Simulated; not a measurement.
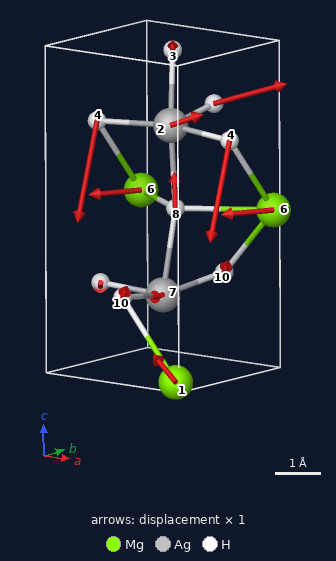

This is a relaxation of a crystal of MgAgH3 (built on the KZnF3-221 type type). The starting structure is drawn; red arrows show the displacements (the part carried along by the change of the cell is left out), at their true length.

The picture is a ball-and-stick view of the cell of the calculation, reduced to other axes, seen from a free direction. Lengths and directions refer to the drawn axes.

Case: shaken.

Theory: DFT, PBEsol, plane waves, PAW.

The input:
```yaml
crystal:
  lattice:
    - [7.41464724, -0.0167847804, 0.0257771636]
    - [-0.0083923902, 3.7266764604, 0.0333552047]
    - [0.0128885818, 0.0333552047, 3.7798995424]
  atoms:
    - { symbol: Mg, position: [-0.0286839486, 0.0348426977, 0.0162959846] }
    - { symbol: Ag, position: [0.2507052961, 0.4570762587, 0.5260139004] }
    - { symbol: H, position: [0.0225709188, 0.4616703842, 0.5541438511] }
    - { symbol: H, position: [0.2699834528, 0.0106796926, 0.5224224405] }
    - { symbol: H, position: [0.2167398733, 0.4529362364, -0.0523559489] }
    - { symbol: Mg, position: [0.5142236614, 0.0024932076, -0.0581109458] }
    - { symbol: Ag, position: [0.7744145746, 0.5297779051, 0.5372971765] }
    - { symbol: H, position: [0.5091068545, 0.4671964773, 0.5825789038] }
    - { symbol: H, position: [0.7542449055, -0.0685095789, 0.4486364252] }
    - { symbol: H, position: [0.7335448831, 0.4177250452, -0.0038189491] }
kpoints:
  mp_grid: { grid: [2, 6, 6] }
hamiltonian:
  xc: pbesol
scf:
  occupations: { method: fermi_dirac, width: 0.05 }
relax:
  f_tol: 0.01
  cell: {}
  max_steps: 120
output:
  write_density: true
  write_potential: true
  elf: true
  volumetric_format: npy
```

Command:
```bash
dft run input.yaml --threads 2 --pin off --max-ram 2211MiB --backend cpu --events-out ev --progress --plain --runs-dir out
```

> Atoms of which element are displaced furthest, and by how much?

Hydrogen: up to 2.48 Å, against 1.24 Å for magnesium.

> What did the optimiser do to the structure, and how much energy did it gain?

The atom that moves furthest relative to the cell is H4 (2.48 Å roughly along [0 −3 −2]). By element the largest moves are H 2.48 Å, Mg 1.24 Å, Ag 0.82 Å. The drawn cell changes as follows: a 3.727 → 4.752 Å (+27.5 %), b 3.780 → 3.082 Å (−18.5 %), c 7.415 → 8.306 Å (+12.0 %), α 90.4° → 90.0°, β 90.3° → 98.0°, γ 91.0° → 90.0°; the volume changes by +15.3 %. Some distances before and after: Ag2–H4 2.067 → 4.056 Å, Ag2–H4 (another image) 1.671 → 3.588 Å, Ag7–H8 1.986 → 3.225 Å, H4–Mg6 2.836 → 1.798 Å. New near contacts form, among them: H4–Mg6 (2.84 → 1.80 Å), Mg1–H3 (2.63 → 2.09 Å), Mg1–H9 (2.72 → 2.01 Å). Near contacts open, among them: Ag2–H4 (1.67 → 3.59 Å), Ag2–H4 (2.07 → 4.06 Å), Ag7–H8 (1.99 → 3.22 Å). Bond angles that change, for instance: H5–Ag2–H5 164.4° → 109.4°, Ag2–H5–Ag2 164.4° → 109.4°, H3–Ag2–H8 169.9° → 127.1°. The space group (tolerance 0.01 Å) goes from P1 (No. 1) to Pm (No. 6). The energy falls by 268 meV per atom in 32 accepted moves (36 points after the start). The largest force component goes from 2.4 to 0.0036 eV/Å. The pressure goes from 3.35 to 0.01 GPa. The line search rejected the trial step at point 20 of the run, counted from 0. At 3 points the geometry stayed and the basis and grid were re-selected for the new cell (energy shift of 10.0 meV per atom at most each time). Cost: 5.3 min on 2 threads of Arm Neoverse V2, with other jobs on the host, peak memory 0.46 GiB.
